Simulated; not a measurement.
Start from this file.

```
CELL_PARAMETERS angstrom
3.99448 0.00000 0.00000
0.14915 4.07233 0.00000
0.00000 0.00000 12.85745
ATOMIC_POSITIONS crystal
Ba 0.99891 0.97661 0.43003
Ti 0.50712 0.47840 0.56870
O 0.98037 0.48401 0.57188
O 0.51857 0.48448 0.42362
O 0.50842 0.98570 0.57639
```

Describe what this structure looks like.

It has the composition BaTiO3. Cell content: 1 Ba, 1 Ti, 3 O, that is 1 formula unit. The polyhedra are TiO5 square pyramids; they share corners. Ba is coordinated by eight O at 2.72 to 2.99 Å. The coordination shell of Ti holds five O in a distorted square pyramidal arrangement at 1.87 to 2.10 Å. The bonds build BaTiO3 layers parallel to (001).

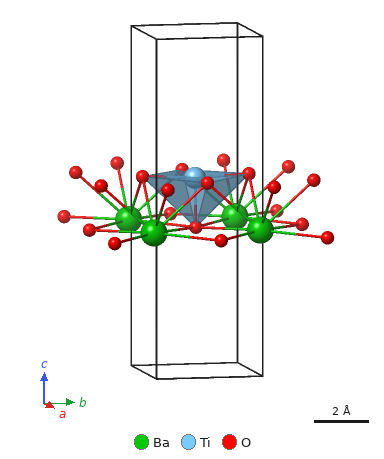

View slightly off an axis, drawn as a polyhedral model. The simulation cell is drawn as a box. A few atoms beyond the faces are included.

This is a slab cut from a bulk structure, with the atoms shaken, not relaxed. A calculation with the program used it as input.

At this level of theory the cell isn't at rest (force components up to 1.6 eV/Å), so its distances can differ from those at equilibrium, the more so the softer the solid.

The run behind this (5 atoms in its input) took 6.7 s (wall time) on 2 threads (processor not recorded). The program was a development build.
